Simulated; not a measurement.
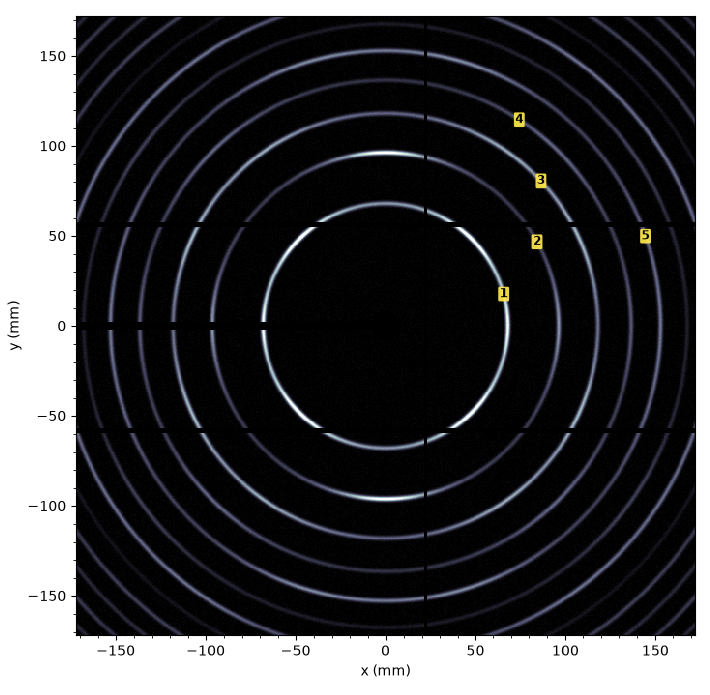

Simulated X-ray powder rings on a flat area detector normal to the beam: λ = 0.1665 Å, sample-to-detector distance 1110 mm, axes in mm from the beam centre, for a sample with fibre texture (March–Dollase model, fibre axis vertical in the picture). Kinematic intensities with B = 0.3 Å² for all atoms, without absorption; brightness goes as intensity to the power 0.5, clipped at the top, with counting noise. Reflections closer than the ring width show as one ring.

The sample is Te, space group Im-3m, a = 3.850 Å, b = 3.850 Å, c = 3.850 Å, α = 90.00°, β = 90.00°, γ = 90.00°. Structure used: coordinates from a relaxation with DFT, PAW plane waves, r2scan; the starting structure was generated, so it need not be a known form of this composition.

### Give radius, d-spacing and indices of the numbered rings.

```
ring    radius  2θ (°)  d (Å)  hkl
   1   68.0 mm    3.50   2.72  110
   2   96.3 mm    4.96  1.925  200
   3  118.1 mm    6.07  1.572  211
   4  136.5 mm    7.01  1.361  220
   5  152.9 mm    7.84  1.218  310
```

### Which lattice planes lie preferentially normal to the fibre axis?

The (2 0 0) planes: ring 2 is concentrated at the top and bottom of the pattern (March parameter 0.35).

Timing: the run behind this took 24 s of wall time on 2 threads (processor not recorded). Command: `dft run input.yaml --threads 2 --pin off --max-ram 3584MiB --backend cpu --events-out ev --progress --plain --runs-dir out`. The program was a development build.
